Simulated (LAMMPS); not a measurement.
# Run report: ZnSe, geometry relaxation (part 1 of 2)

ZnSe (4 atoms in the cell), computed with classical potential CdTeZnSeHgS0.sw (style sw) (LAMMPS 22 Jul 2025 update 4).

The structure was built on a prototype by a generator. The geometry comes from this level: r2SCAN.

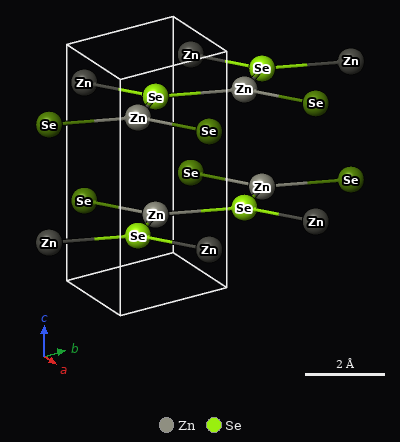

The structure as given in the input (ball-and-stick view of the cell of the calculation, repeated 1 × 2 × 1, seen slightly off an axis; neighbours outside the cell are drawn fainter). Near neighbours in the crystal (not all of them lie inside the picture): Zn has 3 Se at 2.40 Å; Se has 3 Zn at 2.40 Å.

Input
```
units metal
boundary p p p
atom_style atomic
read_data data.lmp
pair_style sw
pair_coeff * * CdTeZnSeHgS0.sw Zn Se
thermo_style custom step pe press pxx pyy pzz pyz pxz pxy vol fmax
thermo_modify format float %.8f
dump 1 all custom 10 dump.lmp id type x y z fx fy fz
dump_modify 1 sort id format float %.8f
thermo 10
fix 1 all box/relax tri 0.0 vmax 0.001
min_style cg
minimize 0.0 1.0e-6 400 4000
minimize 0.0 1.0e-6 400 4000
unfix 1
undump 1
write_dump all custom end.lmp id type x y z modify sort id format float %.8f
run 0
```

File data.lmp
```
crystal

4 atoms
2 atom types

0.0 4.15138884 xlo xhi
0.0 3.59520820 ylo yhi
0.0 6.17474424 zlo zhi
-2.07569442 0.00000000 0.00000000 xy xz yz

Masses

1 65.3800
2 78.9710

Atoms

1 1 -0.00000000 2.39680547 1.54368606
2 1 2.07569442 1.19840273 4.63105818
3 2 2.07569442 1.19840273 1.54368606
4 2 -0.00000000 2.39680547 4.63105818
```

Machine: 1 thread of Arm Neoverse V2, 24 GiB of memory available, shared host.

Launch command:
```bash
lmp -in in.lmp -log none -nocite
```

The program's output
```
using 1 OpenMP thread(s) per MPI task
Reading data file ...
  triclinic box = (0 0 0) to (4.1513888 3.5952082 6.1747442) with tilt (-2.0756944 0 0)
WARNING: Triclinic box skew is large. LAMMPS will run inefficiently. (src/src/domain.cpp:221)
  1 by 1 by 1 MPI processor grid
  reading atoms ...
  4 atoms
  read_data CPU = 0.000 seconds
Neighbor list info ...
  max neighbors/atom: 2000, page size: 100000
  master list distance cutoff = 6.3087989
  ghost atom cutoff = 6.3087989
  binsize = 3.1543995, bins = 2 2 2
  1 neighbor lists, perpetual/occasional/extra = 1 0 0
  (1) pair sw, perpetual
      attributes: full, newton on
      pair build: full/bin/atomonly
      stencil: full/bin/3d
      bin: standard
Setting up cg style minimization ...
  Unit style    : metal
  Current step  : 0
WARNING: Energy due to 6 extra global DOFs will be included in minimizer energies
 (src/src/min.cpp:222)
Per MPI rank memory allocation (min/avg/max) = 4.083 | 4.083 | 4.083 Mbytes
   Step         PotEng         Press           Pxx            Pyy            Pzz            Pyz            Pxz            Pxy           Volume          Fmax
         0  -8.61778677 -11477.42631783 106284.90451282 106284.90951612 -247002.09298243 -0.00000000 0.00000129 0.00000031 92.15871971 0.00000011
        10  -8.80683673 -16070.22008579 96400.89442581 96396.87508010 -241008.42976328 0.00000014 -0.00002092 -1493.20584713 91.99191189 0.03304445
        20  -8.98417436 -17686.80357498 88214.21554403 88199.98791825 -229474.61418723 0.00000053 -0.00004802 -2813.32886953 91.76026338 0.06062134
        30  -9.14911053 -16454.15949255 81417.16506469 81387.99766398 -212167.64120633 0.00000113 -0.00007982 -4034.83700022 91.49164675 0.08436013
        40  -9.30022925 -12554.53961714 75703.44845231 75655.56636445 -189022.63366817 0.00000191 -0.00011585 -5215.00081640 91.21406645 0.10541339
        50  -9.43584065 -6329.77599094 70660.50681735 70590.97009930 -160240.80488946 0.00000282 -0.00015534 -6398.43906310 90.96031189 0.13035022
        60  -9.55443955 1555.37767388 65605.12664948 65512.02661615 -126451.02024400 0.00000385 -0.00019693 -7617.67524054 90.77567807 0.15734294
        70  -9.65525897 9795.58664220 59263.30925862 59147.14966010 -89023.69899211 0.00000490 -0.00023759 -8880.76070451 90.73456018 0.18557105
        80  -9.73882770 15694.34366468 49005.99764649 48876.68424877 -50799.65090121 0.00000570 -0.00026806 -10096.47142075 90.98409507 0.21103216
        90  -9.80081639 14009.06452557 31116.48359622 31026.96697943 -20116.25699893 0.00000486 -0.00025412 -10575.72872024 91.76158467 0.21253281
       100  -9.82983565 5125.63676868 10155.39168774 10223.13393579 -5001.61531751 0.00000057 -0.00013886 -8347.10350934 92.85872572 0.14056085
       110  -9.83559240 18.89404652 17.33512519 52.30591033 -12.95889596 -0.00000011 0.00004512 -1637.60595305 93.42985509 0.02884181
       120  -9.83626767 8.08816675 28.08953717 26.13128112 -29.95631806 -0.00000000 -0.00000297 -31.02157836 93.43193676 0.00297202
       130  -9.83626957 -0.77282525 4.03145430 2.19951096 -8.54944102 -0.00000003 -0.00000013 -11.10335549 93.43325950 0.00045256
       140  -9.83626965 -0.87267596 -0.84647842 0.10892794 -1.88047739 -0.00000002 0.00000065 1.17058009 93.43343132 0.00005595
       150  -9.83702290 -2581.25558473 -2558.10865929 -5774.35686803 588.69877312 0.01516120 0.05897410 6697.80902974 93.66724859 0.21191202
       160  -9.85779947 -1192.82823458 -1482.89968994 -3238.74202736 1143.15701356 0.01027237 0.05361730 5626.91924884 93.41721650 0.29811112
       170  -9.93480058 -1246.35952075 -2115.67295483 -2113.11312235 489.70751493 -0.00204765 -0.00829402 223.75139116 92.90621784 0.59358730
       180  -10.05213586 -1645.50972106 -3600.91713530 -3600.48838632 2264.87635844 -0.00100733 -0.00430822 908.51319257 92.21356308 0.80258049
       190  -10.18743924 -1718.16574512 -4495.91166903 -4494.25930158 3835.67373526 -0.00053219 -0.00279446 1494.79993612 91.36425333 0.86412867
       200  -10.30254984 -1459.18430748 -4581.48466094 -4578.24939341 4782.18113191 -0.00034641 -0.00183793 1769.79326759 90.62803528 0.79798327
       210  -10.38215497 -856.54880074 -4457.45461006 -4454.02439033 6341.83259818 -0.00029597 -0.00120021 1831.99579913 90.22784029 0.73781158
       220  -10.43976825 -172.49278976 -4650.56072053 -4647.50695370 8780.58930495 -0.00029411 -0.00083390 1890.62826890 90.15692666 0.75478874
       230  -10.49038028 268.26863772 -4941.46860371 -4938.69235230 10684.96686918 -0.00031034 -0.00061975 1986.13160342 90.26592119 0.80546066
       240  -10.54187161 123.50608144 -4896.64442108 -4894.29094559 10161.45361100 -0.00033971 -0.00047180 2060.47331597 90.39228401 0.81221173
       250  -10.59490411 6.05020477 -4413.42026019 -4412.43153538 8844.00240988 -0.00037062 -0.00034689 2020.05772971 90.44206529 0.74670157
       260  -10.64264865 156.33575349 -3848.64401348 -3849.96277430 8167.61404824 -0.00039239 -0.00024188 1860.45859246 90.47837223 0.65372064
       270  -10.68218790 292.84257677 -3281.70793593 -3284.78294203 7445.01860828 -0.00040881 -0.00016584 1645.63858351 90.54342476 0.55597523
       280  -10.71384423 374.53537698 -2717.75502608 -2721.15511445 6562.51627147 -0.00042244 -0.00011557 1402.95482817 90.63749656 0.45729413
       290  -10.73831425 387.45844787 -2166.54835386 -2169.15835482 5498.08205228 -0.00043297 -0.00008410 1148.61526933 90.75348507 0.35925617
       300  -10.75631504 328.92714617 -1622.17964079 -1623.61151825 4232.57259755 -0.00043540 -0.00006374 889.17941135 90.87822756 0.26210435
       310  -10.76841386 213.16923787 -1059.20697639 -1059.64170054 2758.35639055 -0.00041566 -0.00004720 616.21450469 90.99238447 0.16454750
       320  -10.77486998 75.36776434 -433.02284172 -433.00649561 1092.13263034 -0.00033239 -0.00002719 294.45507608 91.07207180 0.06396543
       330  -10.77598625 2.50170684 -1.79856105 3.99204336 5.31163819 0.00007575 0.00000285 -9.56340007 91.09354998 0.00011017
       340  -10.77598626 -0.01407608 -0.02068198 -0.01672067 -0.00482559 -0.00001268 -0.00000139 -0.03337037 91.09391775 0.00000133
       345  -10.77598626 0.00094904 -0.00381075 -0.00168703 0.00834490 -0.00000651 -0.00000052 -0.00087529 91.09391555 0.00000049
Loop time of 0.00687505 on 1 procs for 345 steps with 4 atoms

100.0% CPU use with 1 MPI tasks x 1 OpenMP threads

Minimization stats:
  Stopping criterion = force tolerance
  Energy initial, next-to-last, final =
     -8.61778677301895  -10.7759862601989  -10.7759862601989
  Force two-norm initial, final = 16.631714 8.8242739e-07
  Force max component initial, final = 14.207796 4.8781896e-07
  Final line search alpha, max atom move = 1 4.8781896e-07
  Iterations, force evaluations = 345 393

MPI task timing breakdown:
Section |  min time  |  avg time  |  max time  |%varavg| %total
---------------------------------------------------------------
Pair    | 0.004101   | 0.004101   | 0.004101   |   0.0 | 59.65
Neigh   | 0          | 0          | 0          |   0.0 |  0.00
Comm    | 0.00036879 | 0.00036879 | 0.00036879 |   0.0 |  5.36
Output  | 0.00065    | 0.00065    | 0.00065    |   0.0 |  9.45
Modify  | 0          | 0          | 0          |   0.0 |  0.00
Other   |            | 0.001755   |            |       | 25.53

Nlocal:              4 ave           4 max           4 min
Histogram: 1 0 0 0 0 0 0 0 0 0
Nghost:            296 ave         296 max         296 min
Histogram: 1 0 0 0 0 0 0 0 0 0
Neighs:              0 ave           0 max           0 min
Histogram: 1 0 0 0 0 0 0 0 0 0
FullNghs:          160 ave         160 max         160 min
Histogram: 1 0 0 0 0 0 0 0 0 0

Total # of neighbors = 160
Ave neighs/atom = 40
Neighbor list builds = 0
Dangerous builds = 0
Setting up cg style minimization ...
  Unit style    : metal
  Current step  : 345
WARNING: Energy due to 6 extra global DOFs will be included in minimizer energies
 (src/src/min.cpp:222)
Per MPI rank memory allocation (min/avg/max) = 5.451 | 5.451 | 5.451 Mbytes
   Step         PotEng         Press           Pxx            Pyy            Pzz            Pyz            Pxz            Pxy           Volume          Fmax
       345  -10.77598626 0.00069793 -0.00408194 -0.00179296 0.00796869 0.00003163 0.00004669 -0.00089586 91.09391555 0.00000049
       348  -10.77598626 -0.00092278 -0.00087488 0.00327533 -0.00516880 -0.00002292 -0.00004731 -0.00620677 91.09391579 0.00000028
Loop time of 0.000140576 on 1 procs for 3 steps with 4 atoms

47.7% CPU use with 1 MPI tasks x 1 OpenMP threads

Minimization stats:
  Stopping criterion = force tolerance
  Energy initial, next-to-last, final =
     -10.7759862604797  -10.7759862604798  -10.7759862604798
  Force two-norm initial, final = 8.8863594e-07 7.1709485e-07
  Force max component initial, final = 4.8886425e-07 4.0748758e-07
  Final line search alpha, max atom move = 1 4.0748758e-07
  Iterations, force evaluations = 3 6

MPI task timing breakdown:
Section |  min time  |  avg time  |  max time  |%varavg| %total
---------------------------------------------------------------
Pair    | 8.0872e-05 | 8.0872e-05 | 8.0872e-05 |   0.0 | 57.53
Neigh   | 0          | 0          | 0          |   0.0 |  0.00
Comm    | 7.072e-06  | 7.072e-06  | 7.072e-06  |   0.0 |  5.03
Output  | 0          | 0          | 0          |   0.0 |  0.00
Modify  | 0          | 0          | 0          |   0.0 |  0.00
Other   |            | 5.263e-05  |            |       | 37.44

Nlocal:              4 ave           4 max           4 min
Histogram: 1 0 0 0 0 0 0 0 0 0
Nghost:            296 ave         296 max         296 min
Histogram: 1 0 0 0 0 0 0 0 0 0
Neighs:              0 ave           0 max           0 min
Histogram: 1 0 0 0 0 0 0 0 0 0
FullNghs:          188 ave         188 max         188 min
Histogram: 1 0 0 0 0 0 0 0 0 0

Total # of neighbors = 188
Ave neighs/atom = 47
Neighbor list builds = 0
Dangerous builds = 0
WARNING: No fixes with time integration, atoms won't move
Setting up Verlet run ...
  Unit style    : metal
  Current step  : 348
  Time step     : 0.001
Per MPI rank memory allocation (min/avg/max) = 3.076 | 3.076 | 3.076 Mbytes
   Step         PotEng         Press           Pxx            Pyy            Pzz            Pyz            Pxz            Pxy           Volume          Fmax
       348  -10.77598626 -0.00092278 -0.00087488 0.00327533 -0.00516880 -0.00002292 -0.00004731 -0.00620677 91.09391579 0.00000028
Loop time of 1.014e-06 on 1 procs for 0 steps with 4 atoms

0.0% CPU use with 1 MPI tasks x 1 OpenMP threads

MPI task timing breakdown:
Section |  min time  |  avg time  |  max time  |%varavg| %total
---------------------------------------------------------------
Pair    | 0          | 0          | 0          |   0.0 |  0.00
Neigh   | 0          | 0          | 0          |   0.0 |  0.00
Comm    | 0          | 0          | 0          |   0.0 |  0.00
Output  | 0          | 0          | 0          |   0.0 |  0.00
Modify  | 0          | 0          | 0          |   0.0 |  0.00
Other   |            | 1.014e-06  |            |       |100.00

Nlocal:              4 ave           4 max           4 min
Histogram: 1 0 0 0 0 0 0 0 0 0
Nghost:            296 ave         296 max         296 min
Histogram: 1 0 0 0 0 0 0 0 0 0
Neighs:              0 ave           0 max           0 min
Histogram: 1 0 0 0 0 0 0 0 0 0
FullNghs:          188 ave         188 max         188 min
Histogram: 1 0 0 0 0 0 0 0 0 0

Total # of neighbors = 188
Ave neighs/atom = 47
Neighbor list builds = 0
Dangerous builds = 0
```

Trajectory as extended XYZ (Å, eV, eV/Å), 37 frames, from step=0 to step=348
```
4
Lattice="4.1514 0.0000 0.0000 -2.0757 3.5952 0.0000 0.0000 0.0000 6.1747" Properties=species:S:1:pos:R:3:forces:R:3 step=0 energy=-8.61779 pressure_GPa=-1.15
Zn    0.0000    2.3968    1.5437    0.0000   0.0000   0.0000
Zn    2.0757    1.1984    4.6311    0.0000   0.0000   0.0000
Se    2.0757    1.1984    1.5437    0.0000   0.0000   0.0000
Se    0.0000    2.3968    4.6311    0.0000   0.0000   0.0000
4
Lattice="4.1685 0.0000 0.0000 -2.0758 3.6100 0.0000 0.0000 0.0000 6.1130" Properties=species:S:1:pos:R:3:forces:R:3 step=10 energy=-8.80684 pressure_GPa=-1.61
Zn   -0.0030    2.3993    1.5591   -0.0330   0.0002   0.0000
Zn    2.0785    1.1959    4.6156    0.0330  -0.0002   0.0000
Se    2.0785    1.1959    1.5591    0.0300  -0.0002   0.0000
Se   -0.0030    2.3993    4.6156   -0.0300   0.0002   0.0000
4
Lattice="4.1845 0.0000 0.0000 -2.0762 3.6238 0.0000 0.0000 0.0000 6.0512" Properties=species:S:1:pos:R:3:forces:R:3 step=20 energy=-8.98417 pressure_GPa=-1.77
Zn   -0.0059    2.4016    1.5746   -0.0606   0.0006   0.0000
Zn    2.0811    1.1936    4.6002    0.0606  -0.0006   0.0000
Se    2.0811    1.1936    1.5746    0.0562  -0.0006   0.0000
Se   -0.0059    2.4016    4.6002   -0.0562   0.0006   0.0000
4
Lattice="4.1998 0.0000 0.0000 -2.0770 3.6371 0.0000 0.0000 0.0000 5.9895" Properties=species:S:1:pos:R:3:forces:R:3 step=30 energy=-9.14911 pressure_GPa=-1.65
Zn   -0.0090    2.4038    1.5900   -0.0844   0.0011   0.0000
Zn    2.0834    1.1914    4.5847    0.0844  -0.0011   0.0000
Se    2.0834    1.1914    1.5900    0.0806  -0.0013   0.0000
Se   -0.0090    2.4038    4.5847   -0.0806   0.0013   0.0000
4
Lattice="4.2152 0.0000 0.0000 -2.0780 3.6505 0.0000 0.0000 0.0000 5.9278" Properties=species:S:1:pos:R:3:forces:R:3 step=40 energy=-9.30023 pressure_GPa=-1.26
Zn   -0.0123    2.4060    1.6054   -0.1054   0.0018   0.0000
Zn    2.0857    1.1892    4.5693    0.1054  -0.0018   0.0000
Se    2.0857    1.1892    1.6054    0.1050  -0.0022   0.0000
Se   -0.0123    2.4060    4.5693   -0.1050   0.0022   0.0000
4
Lattice="4.2315 0.0000 0.0000 -2.0795 3.6645 0.0000 0.0000 0.0000 5.8660" Properties=species:S:1:pos:R:3:forces:R:3 step=50 energy=-9.43584 pressure_GPa=-0.63
Zn   -0.0161    2.4084    1.6209   -0.1246   0.0026   0.0000
Zn    2.0881    1.1868    4.5539    0.1246  -0.0026   0.0000
Se    2.0881    1.1868    1.6209    0.1303  -0.0032   0.0000
Se   -0.0161    2.4084    4.5539   -0.1303   0.0032   0.0000
4
Lattice="4.2496 0.0000 0.0000 -2.0816 3.6802 0.0000 0.0000 0.0000 5.8043" Properties=species:S:1:pos:R:3:forces:R:3 step=60 energy=-9.55444 pressure_GPa=0.16
Zn   -0.0207    2.4110    1.6363   -0.1423   0.0035   0.0000
Zn    2.0905    1.1842    4.5384    0.1423  -0.0035   0.0000
Se    2.0905    1.1842    1.6363    0.1573  -0.0045   0.0000
Se   -0.0207    2.4110    4.5384   -0.1573   0.0045   0.0000
4
Lattice="4.2714 0.0000 0.0000 -2.0849 3.6991 0.0000 0.0000 0.0000 5.7425" Properties=species:S:1:pos:R:3:forces:R:3 step=70 energy=-9.65526 pressure_GPa=0.98
Zn   -0.0268    2.4141    1.6517   -0.1583   0.0044   0.0000
Zn    2.0933    1.1811    4.5230    0.1583  -0.0044   0.0000
Se    2.0933    1.1811    1.6517    0.1856  -0.0060   0.0000
Se   -0.0269    2.4141    4.5230   -0.1856   0.0060   0.0000
```

The LAMMPS run behind this (4 atoms in its input) needed 0.12 s on one thread of Arm Neoverse V2. The machine was shared with other jobs, which can slow a run.
